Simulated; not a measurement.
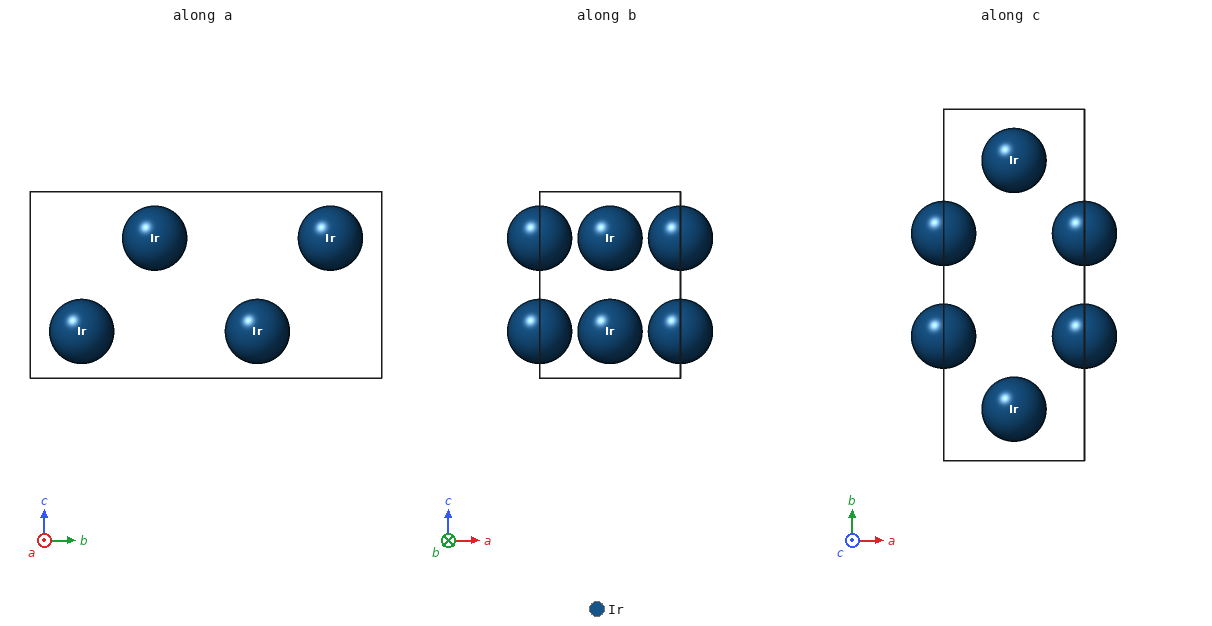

View along the a axis, along the b axis and along the c axis, drawn as a spheres-only model. The lines enclose the conventional unit cell; boundary atoms appear with their images.

Lattice parameters: a = 2.827 Å, b = 7.053 Å, c = 3.742 Å, α = 90.00°, β = 90.00°, γ = 90.00°.

Question: Write down what is shown as a table of Wyckoff sites, with free fractional coordinates to two decimals.

Answer: Space group Cmcm (No. 63).
```json
{"atom": "Ir", "site": "4c", "x": "0.00", "y": "0.65", "z": "0.25"}
```

Starting structure: a structure type filled with this element by a generator (whether the element takes this form wasn't checked). Earlier steps of the study may have refined or changed the cell and positions. The program was used for an electronic-structure calculation on it.

At this level of theory the cell isn't at rest (stretched, at -21 GPa), so its distances can differ from those at equilibrium, the more so the softer the solid.

The BLYP equation of state behind this (2 atoms in its input) took 4.9 s of wall time on 2 threads of Intel Xeon 6975P-C (Granite Rapids). The host was shared with other jobs. The program was a development build.
